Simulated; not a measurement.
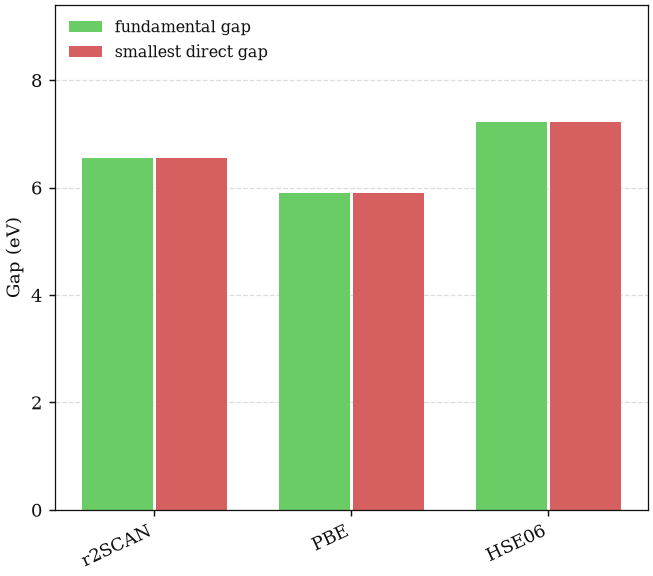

Gaps of LiCl, space group R3m (No. 160), 2 atoms in the cell, zincblende type, shear (111) strain +3.0%, at several levels of theory on one cell (plane waves and PAW; edges over the mesh and the special points).

Question: How does the gap depend on the level, and does its kind change?

Answer: In rising order: PBE 5.90 eV, r2SCAN 6.55 eV and HSE06 7.23 eV. It is direct at every level.

Time and hardware: 3 timed runs behind this (inputs of 2 atoms) took 3.3 to 72 s of wall time each, on 2 threads of Arm Neoverse N1. The hosts were shared with other jobs. The program was a development build.
